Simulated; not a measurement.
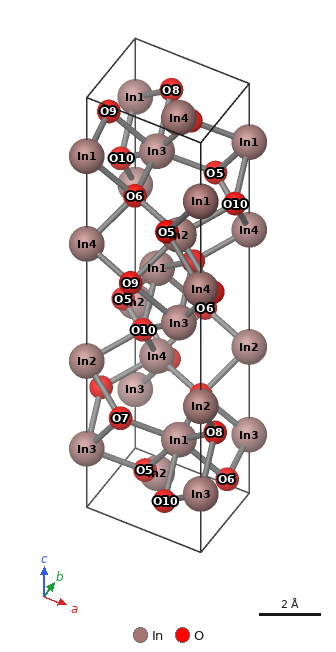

The starting point is a crystal of In2O3 (built on the corundum type) at its r2SCAN-relaxed geometry. Style: ball-and-stick. Shown: the conventional cell (3 times the calculation's cell), from a free direction. Lengths and directions refer to the drawn axes.

Computed with an electronic-structure code, DFT, PBE, plane waves, PAW. Settings: plane-wave cutoff 420 eV; k-point mesh 6 × 6 × 6; occupations fermi dirac; smearing width 0.02 eV; no spin polarisation.

The variant: The cell is strained by +3.0 % along c and none across it (volume +3.0 %). The atoms were relaxed with r2SCAN under that strain, and this is a single point on that geometry.

### What is the effect?

Near-neighbour distances before and after: In–O 2.130 → 2.149 Å, In–O 2.258 → 2.276 Å. The space group stays R-3c (No. 167). Energy change: −5.5 meV per atom. Pressure: 6.4 GPa before, 1.9 GPa after. The principal stresses (compression positive) are −0.5 GPa along c and 3.1 GPa across it. The largest forces, 0.09 eV/Å, act on In1, In2, In3 and In4; on In1 it points along +c.

The changed structure in the same view:

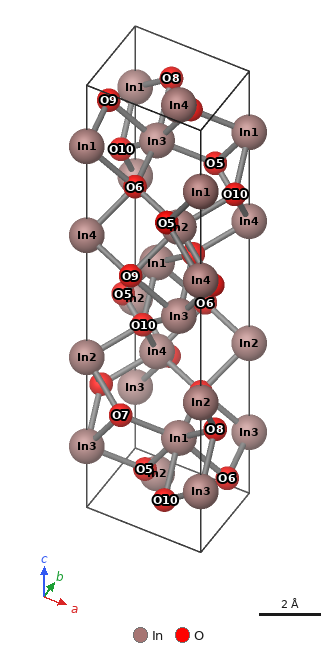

Timing: of two timed runs behind this (PBE single point; inputs of 10 atoms), the shorter took 5.5 s of wall time and the longer 6.5 s, on 2 threads of AMD EPYC 7R13 (Zen 3). Launch command: `dft run input.yaml --threads 2 --pin off --max-ram 29491MiB --backend cpu --events-out ev --progress --plain --runs-dir out`. The hosts were shared, and the program was a development build.
